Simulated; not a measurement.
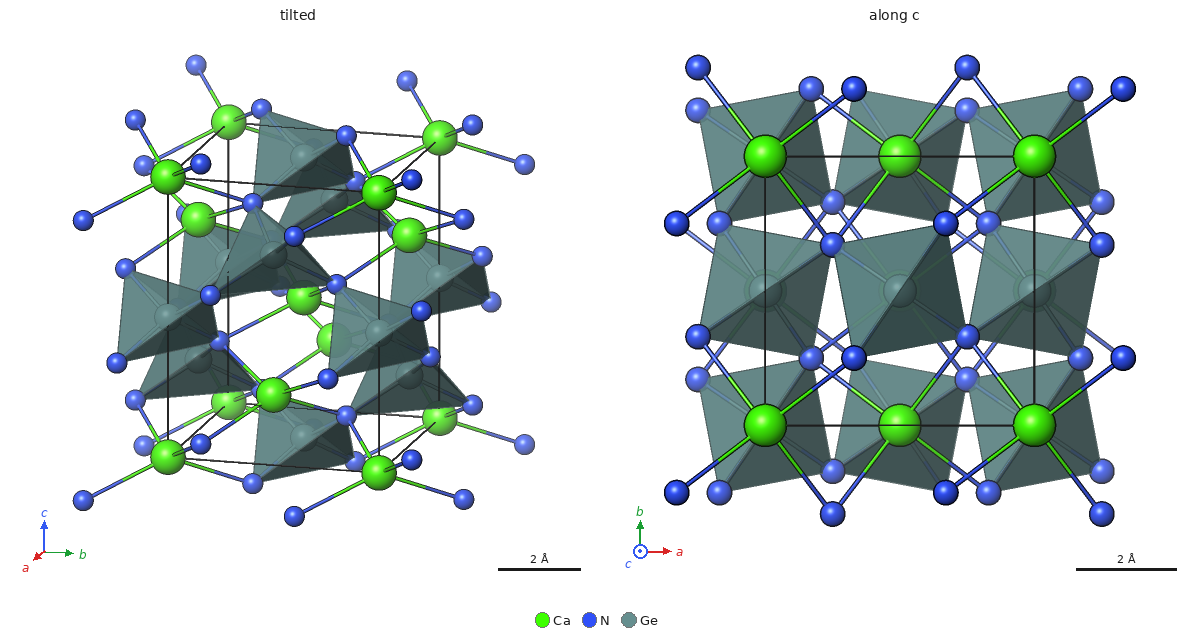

An orthographic polyhedral view of the structure, slightly off an axis and along the c axis. The box is the conventional unit cell; atoms on or close to its faces, edges and corners are drawn wherever they repeat. A few atoms beyond the faces are included.

CaGeN2, chalcopyrite, space group I-42d (No. 122), a = 5.419 Å, b = 5.419 Å, c = 7.157 Å, α = 90.00°, β = 90.00°, γ = 90.00°. The model was built from a structure type filled with these elements by a generator (whether the compound takes this form wasn't checked). Earlier steps of the study may have refined or changed the cell and positions. The program was used for an electronic-structure calculation on it.

This one geometry was computed with an electronic-structure code (DFT, plane waves, PAW) at five levels of theory: HSE06, r2SCAN, PBE, PBE0 and PBE with spin-orbit coupling. It was relaxed beforehand with r2SCAN.

Question: Which level gives the highest pressure at this volume, and what does that say about its equilibrium volume?

Answer: Highest: PBE (4.2 GPa) and PBE with spin-orbit coupling (4.2 GPa), which points to the largest equilibrium volume. Lowest, with the smallest volume: HSE06 (-0.6 GPa) and PBE0 (-0.6 GPa). Levels within 0.5 GPa of each other can't be told apart.

Question: How does the band gap change with the level of theory?

Answer: PBE: a gap of 2.83 eV, direct; PBE with spin-orbit coupling: a gap of 2.83 eV, direct; r2SCAN: a gap of 3.35 eV, direct; HSE06: a gap of 4.03 eV, direct; PBE0: a gap of 4.73 eV, direct.

Question: Collect the results in a table.

Answer:
| level | cutoff (eV) | k-mesh of the run's cell | gap (eV) | pressure (GPa) |
| --- | --- | --- | --- | --- |
| HSE06 | 420 | 4×4×4 | 4.03 | -0.6 |
| r2SCAN | 500 | 6×6×6 | 3.35 | 0.0 |
| PBE | 420 | 6×6×6 | 2.83 | 4.2 |
| PBE0 | 420 | 4×4×4 | 4.73 | -0.6 |
| PBE with spin-orbit coupling | 420 | 6×6×6 | 2.83 | 4.2 |

Gaps are taken on the k-mesh or band path of each run.
